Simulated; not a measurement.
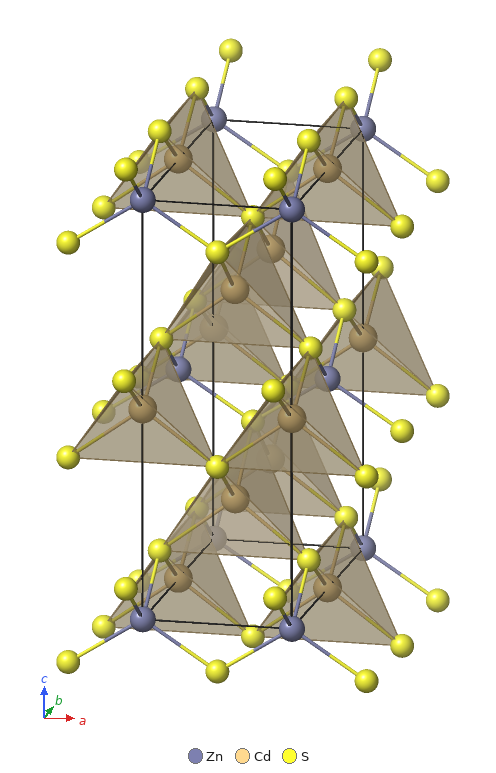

Structure drawing (polyhedral), viewed slightly off an axis. The frame is the conventional unit cell; atoms at its boundary are shown with their periodic copies. A few atoms beyond the faces are included.

ZnCd$_{3}$S$_{4}$, space group Amm2 (No. 38), a = 4.096 Å, b = 8.218 Å, c = 11.631 Å, α = 90.00°, β = 90.00°, γ = 90.00°. Starting structure: a structure type filled with these elements by a generator (whether the compound takes this form wasn't checked). Earlier steps of the study, as a rule a relaxation of our own, may have changed the cell and positions, so they can lie some per cent off the listed ones. It was run through an electronic-structure code as a DFT input.

This one geometry was computed with an electronic-structure code (DFT, plane waves, PAW) at three levels of theory: r2SCAN, PBEsol and PBE.

**Which level gives the highest pressure at this volume, and what does that say about its equilibrium volume?**

Highest: PBE (0.0 GPa), which points to the largest equilibrium volume. Lowest, with the smallest volume: PBEsol (-3.0 GPa). Levels within 0.5 GPa of each other can't be told apart.

**How does the band gap change with the level of theory?**

PBEsol: a gap of 1.00 eV, direct; PBE: a gap of 1.13 eV, direct; r2SCAN: a gap of 1.59 eV, direct.

**Collect the results in a table.**

| level | cutoff (eV) | k-mesh of the run's cell | gap (eV) | pressure (GPa) |
| --- | --- | --- | --- | --- |
| r2SCAN | 500 | 8×4×4 | 1.59 | -1.6 |
| PBEsol | 420 | 8×4×4 | 1.00 | -3.0 |
| PBE | 420 | 8×4×4 | 1.13 | 0.0 |

Gaps are taken on the k-mesh, the band path or extra points of each run.

Wall times with 8 atoms in the input: PBEsol single point, 98 s; PBE single point, 1.7 min; r2SCAN single point, 2.3 min. They ran on 4 threads of Arm Neoverse V1. Launch command: `dft run input.yaml --threads 4 --pin off --max-ram 8192MiB --backend cpu --events-out ev --progress --plain --runs-dir out`. The times give a sense of scale, and aren't a controlled comparison. The hosts were shared, and the program was a development build.
